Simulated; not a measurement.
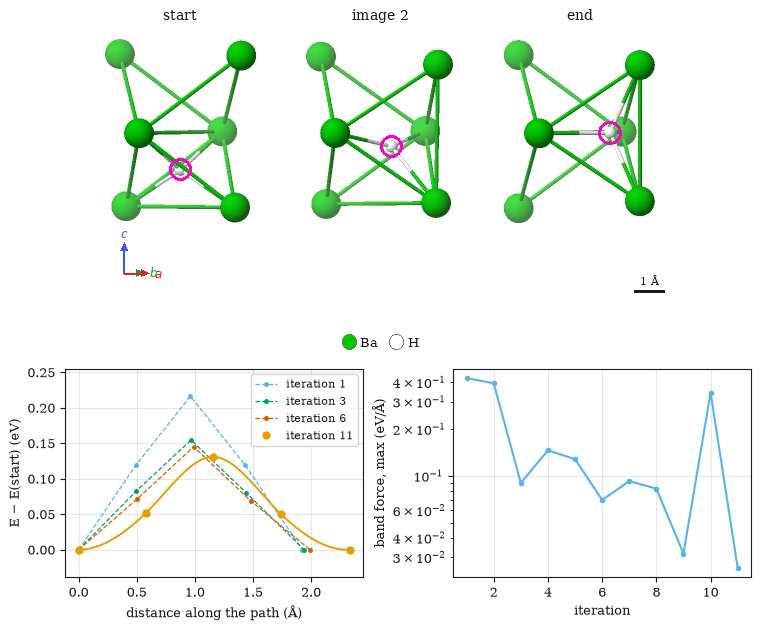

NEB run on Ba with an interstitial H (17 atoms in the cell). Images are numbered from 0 (start) to 4 (end). The plot follows the band through its iterations. A ball-and-stick model of the atoms within 5.1 Å of the middle of the path, seen from a free direction. The moving atom is ringed, with any periodic copies. Bonds to atoms that aren't drawn are left out.

The calculation used an electronic-structure code, DFT PBE, scalar-relativistic, plane waves, PAW.

The input:
```yaml
crystal:
  lattice:
    - [10.04, 0.0, 0.0]
    - [0.0, 10.04, 0.0]
    - [0.0, 0.0, 10.04]
  atoms:
    - { symbol: Ba, position: [0.00679144, 0.00065643, 0.003736] }
    - { symbol: Ba, position: [0.49308713, 0.00065704, 0.00373803] }
    - { symbol: Ba, position: [0.01923021, 0.50070284, -0.00077562] }
    - { symbol: Ba, position: [-0.0059666, 0.0006548, 0.49318979] }
    - { symbol: Ba, position: [0.24993325, 0.27027342, 0.25023548] }
    - { symbol: Ba, position: [0.48063582, 0.50070285, -0.00077232] }
    - { symbol: Ba, position: [0.50584442, 0.00065498, 0.49319076] }
    - { symbol: Ba, position: [0.74993714, 0.25749287, 0.24600657] }
    - { symbol: Ba, position: [-0.00722964, 0.50064876, 0.51127615] }
    - { symbol: Ba, position: [0.24993323, 0.73114275, 0.250277] }
    - { symbol: Ba, position: [0.24993821, 0.24350645, 0.73851743] }
    - { symbol: Ba, position: [0.50710395, 0.50064876, 0.51127321] }
    - { symbol: Ba, position: [0.74993786, 0.74378394, 0.24602792] }
    - { symbol: Ba, position: [0.74993748, 0.24457658, 0.75647132] }
    - { symbol: Ba, position: [0.24993847, 0.75781387, 0.73848674] }
    - { symbol: Ba, position: [0.74993748, 0.75670755, 0.75648636] }
    - { symbol: H, position: [0.24993036, 0.5007401, 0.1244909] }
basis:
  ecutwfc: 420.0
kpoints:
  mp_grid: { grid: [2, 2, 2] }
hamiltonian:
  xc: pbe
scf:
  occupations: { method: gaussian, width: 0.1 }
  lower_state_search: "off"
neb:
  images: 3
  f_tol: 0.05
  initial_path: idpp
  max_iterations: 80
  optimiser: lbfgs
  final_atoms:
    - { symbol: Ba, position: [0.00768824, 0.00049974, -0.0067794] }
    - { symbol: Ba, position: [0.49543858, 0.00050777, 0.00768714] }
    - { symbol: Ba, position: [-0.01233518, 0.50050881, -0.0079388] }
    - { symbol: Ba, position: [0.00768544, 0.00050066, 0.50653594] }
    - { symbol: Ba, position: [0.24888466, 0.2712681, 0.24987157] }
    - { symbol: Ba, position: [0.50123498, 0.5005293, 0.02057087] }
    - { symbol: Ba, position: [0.49543623, 0.00050814, 0.49206775] }
    - { symbol: Ba, position: [0.76236798, 0.24267669, 0.24987678] }
    - { symbol: Ba, position: [-0.0123333, 0.5005093, 0.50769202] }
    - { symbol: Ba, position: [0.24887093, 0.72980524, 0.24987211] }
    - { symbol: Ba, position: [0.25462076, 0.25833954, 0.74987681] }
    - { symbol: Ba, position: [0.50123122, 0.50052978, 0.4791679] }
    - { symbol: Ba, position: [0.76237768, 0.75833924, 0.2498772] }
    - { symbol: Ba, position: [0.74240177, 0.24382148, 0.74987797] }
    - { symbol: Ba, position: [0.25461326, 0.74266968, 0.74987725] }
    - { symbol: Ba, position: [0.74238914, 0.75718211, 0.74987885] }
    - { symbol: H, position: [0.3751392, 0.50058246, 0.24985891] }
  order_check: true
```

Launched with:
```bash
dft run input.yaml --threads 4 --pin off --max-ram 10240MiB --backend cpu --events-out ev --progress --plain --runs-dir out
```

**How did the profile develop, and is the result final?**

The result is final at these settings. The band converged in 11 iterations. The largest component of the band force went from 0.43 to 0.026 eV/Å. The climbing image converged on the top of the path. A check of its curvatures found one unstable direction (−0.67 eV/Å²), as a transition state must have. The first iteration put the highest image at 0.216 eV. The two ends have the same energy, and the highest point, image 2, lies 0.131 eV above the start.

The run took 6.3 min on 4 threads of Intel(R) Xeon(R) 6975P-C (Granite Rapids), with other jobs on the host, peak memory 4.4 GiB.
